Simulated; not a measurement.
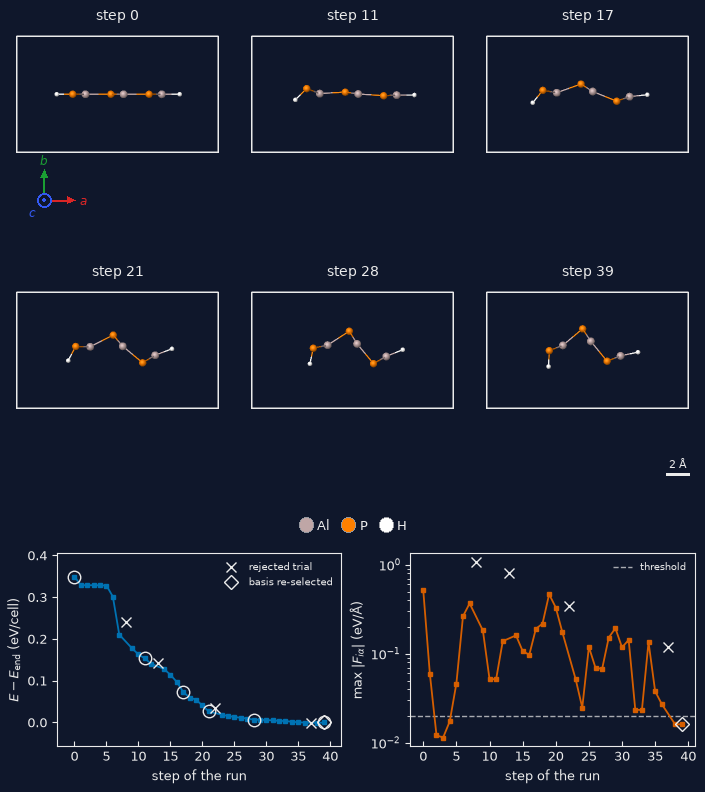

Frames of a relaxation of a wire of composition Al3P3H2, marked on the history of the run. A ball-and-stick model of the cell of the calculation, with the vacuum cut short, seen along the c axis.

Case: zigzag ribbon, 3 formula units a period, edges capped with H, edge spins opposed.

The calculation used DFT PBE, scalar-relativistic, plane waves, PAW.

The input:
```yaml
crystal:
  lattice:
    - [20.0, 0.0, 0.0]
    - [0.0, 9.3, 0.0]
    - [0.0, 0.0, 3.9395177519]
  atoms:
    - { symbol: Al, position: [0.3533449005, 0.4998658815, 1.0] }
    - { symbol: Al, position: [0.5239310231, 0.4998658815, 0.5] }
    - { symbol: Al, position: [0.6945171457, 0.4998658815, 1.0], spin: -1.0 }
    - { symbol: P, position: [0.2964828597, 0.5001341185, 0.5], spin: 1.0 }
    - { symbol: P, position: [0.4670689823, 0.5001341185, 1.0] }
    - { symbol: P, position: [0.6376551049, 0.5001341185, 0.5] }
    - { symbol: H, position: [0.7745170976, 0.5000545746, 1.0] }
    - { symbol: H, position: [0.2254829024, 0.4999666534, 0.5] }
basis:
  ecutwfc: 420
kpoints:
  mp_grid: { grid: [1, 1, 14] }
hamiltonian:
  xc: pbe
scf:
  occupations: { method: gaussian, width: 0.05 }
output:
  forces: true
  stress: true
  eigenvalues: true
  populations: true
  write_density: true
  write_potential: true
  elf: true
  volumetric_format: npy
magnetization:
  spin_polarized: true
relax:
  adjacent_minimum: "off"
  f_tol: 0.02
  max_steps: 45
  cell: { fix: [a, b, alpha, beta, gamma], stress_tol: 0.03 }
```

Run as
```bash
dft run input.yaml --threads 4 --pin off --max-ram 11264MiB --backend cpu --events-out ev --progress --plain --runs-dir out
```

> What happens along the run?

The atom that moves furthest relative to the centre of the atoms is H8 (2.43 Å). Largest moves by element: H 2.43 Å, P 1.92 Å, Al 1.12 Å. Along the periodic axis the drawn cell goes c 3.940 → 3.835 Å (−2.7 %). Among the contacts that change: Al2–P5 2.274 → 2.337 Å, Al1–P4 2.274 → 2.317 Å, Al3–P6 2.274 → 2.313 Å, Al1–P5 2.274 → 2.301 Å. Bond angles that change, for instance: Al1–P5–Al2 120.0° → 86.3°, Al2–P6–Al3 120.0° → 99.7°, Al1–P4–H8 120.0° → 103.2°. Over 34 accepted moves (39 points after the start) the energy falls by 0.349 eV per cell of the calculation. Largest force component: 0.52 eV/Å at the start, 0.016 eV/Å at the end. The line search rejected the trial steps at points 8, 13, 22, 37 of the run, counted from 0. The SCF was repeated once at an unchanged geometry on a basis and grid sized afresh for the cell, which shifted the energy by 1.1 meV per cell of the calculation at most. The program noted that the starting moments weren't kept. Cost: 15 min on 4 threads of AMD EPYC 7R43 64-Core Processor (Zen 3) (shared host), peak memory 1.4 GiB. Energy changes below include the shifts from bases selected anew. From step 0 to 11: H8 moves most (0.59 Å), energy −0.196 eV per cell of the calculation. From step 11 to 17: P5 moves most (0.73 Å), energy −80.3 meV per cell of the calculation. From step 17 to 21: P6 moves most (0.62 Å), energy −46.7 meV per cell of the calculation. From step 21 to 28: H8 moves most (0.66 Å), energy −19.5 meV per cell of the calculation. From step 28 to 39: H8 moves most (0.41 Å), energy −6.9 meV per cell of the calculation.

```csv
step,"E − E(0), meV/atom","largest force component, eV/Å",note
0,0.00,0.5189,
1,-2.51,0.0593,
2,-2.55,0.0121,
3,-2.55,0.0114,
4,-2.56,0.0174,
5,-2.64,0.0462,
6,-5.97,0.2635,
7,-17.32,0.3676,
8,-13.55,1.0707,rejected
9,-21.45,0.1826,
10,-23.27,0.0522,
12,-26.08,0.1384,
13,-25.71,0.8127,rejected
15,-29.35,0.1075,
16,-31.50,0.0971,
18,-36.19,0.2177,
19,-36.80,0.4658,
21,-40.35,0.1737,
22,-39.21,0.3474,rejected
24,-41.70,0.0248,
25,-41.99,0.1191,
27,-42.46,0.0676,
28,-42.79,0.1522,
30,-42.91,0.1177,
31,-43.01,0.1431,
33,-43.20,0.0233,
34,-43.43,0.1351,
36,-43.67,0.0272,
37,-43.66,0.1187,rejected
39,-43.65,0.0161,"same geometry, new basis"
```
